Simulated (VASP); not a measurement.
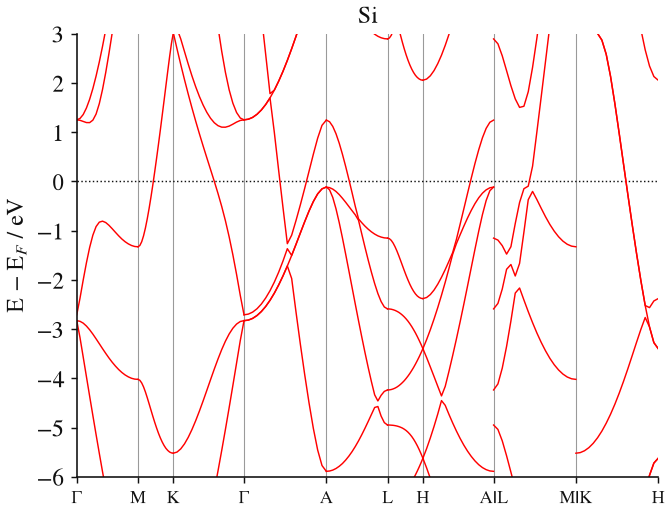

Write a caption that states what the plot shows.

Band structure of Si, space group P6/mmm, 2 atoms in the cell (a = 4.121 Å, c = 2.655 Å (hexagonal axes)). Method: PBEsol, VASP PAW PBE potentials, release 64 (Si), no spin polarisation, no spin-orbit coupling, 8×8×10 k mesh, 520 eV cutoff, Fermi-Dirac smearing of 0.05 eV (VASP 6.6.1). Energies are counted from the Fermi level.

A metal: 2 bands cross the Fermi level along this path. Bands cross the Fermi level on M–K, K–Γ, Γ–A, A–L, H–A, L–M and K–H, and not on Γ–M and L–H.

The PAW data sets were made with another functional. The cell was built by a generator and needn't be a form met in nature.

Run time: the PBEsol band structure behind this (2 atoms in its input) took 39 s of wall time on one MPI rank of Intel Xeon Platinum 8488C (Sapphire Rapids). The host was shared, so the time is rough.
